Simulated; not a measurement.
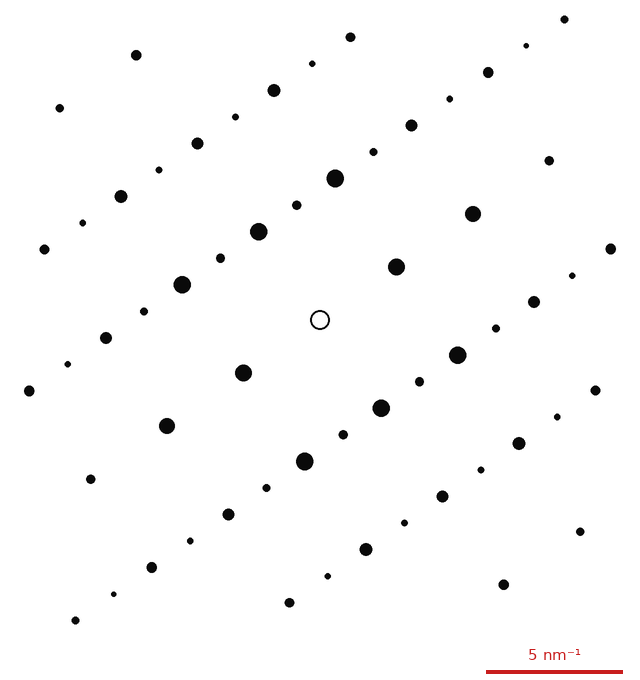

Computed electron diffraction pattern, 200 kV, single scattering only, B = 0.5 Å².

It belongs to NbN, space group P6_3/mmc (No. 194), a = 2.91 Å, c = 5.81 Å (hexagonal axes). Structure: the end point of a relaxation with DFT PBEsol, scalar-relativistic, plane waves, PAW; the starting structure was generated, so it need not be a known form of this composition.

```
Nb N
1.0
     2.90614    0.00000    0.00000
    -1.45307    2.51679    0.00000
     0.00000    0.00000    5.81303
Nb N
2 2
Direct
  0.00000 0.00000 0.00000
  0.00000 0.00000 0.50000
  0.33333 0.66667 0.25000
  0.66667 0.33333 0.75000
```

### Measure the pattern against the scale bar and name the zone.

The spots form a rectangular net whose two shortest vectors correspond to d = 5.81 Å and 2.52 Å, 90.0° apart. They index as 0 0 1 (itself extinct) and 0 1 0, so the zone axis is ±[100] (or an equivalent direction of <100>).

Run time: a run of the PBEsol cell relaxation behind this (4 atoms in its input) took 55 s of wall time on one thread of Arm Neoverse V1, with a peak memory of 0.37 GiB. The host was shared, and the program was a development build.
